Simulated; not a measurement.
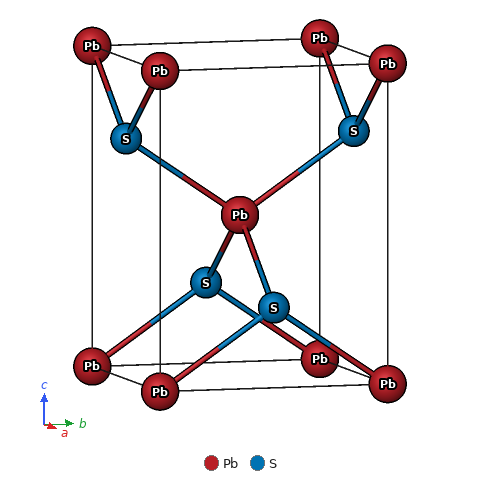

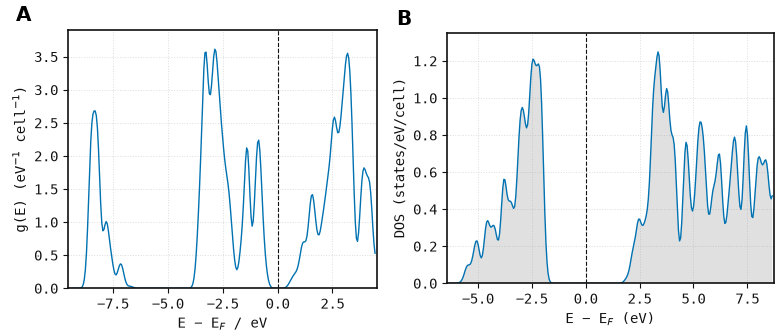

The first picture shows a structure, the second two computed total densities of states of different materials (energies from the Fermi level, put mid-gap where there is a gap; curves built from the levels of the k mesh are broadened by Gaussians of 0.3 to 0.4 eV). The structure was calculated with DFT, r2SCAN, plane waves, PAW, no spin polarisation.

Question: Which plot belongs to the structure shown?

Answer: A. The structure is PbS, space group I-4m2 (No. 119), 2 atoms in the cell, zincblende type, biaxial (xy) strain +4.1%, and the calculation gives a gap of 1.1 eV. The other plot: B is NaH, space group I4/mmm (No. 139), 2 atoms in the cell, rocksalt type, biaxial (xy) strain −1.6% (PBE, gap 3.9 eV).

Wall-clock times with 2 atoms in the input: PBE single point, 0.69 s; r2SCAN single point, 2.7 s. They ran on 4 threads (processor not recorded). This isn't a like-for-like benchmark. The program was a development build.
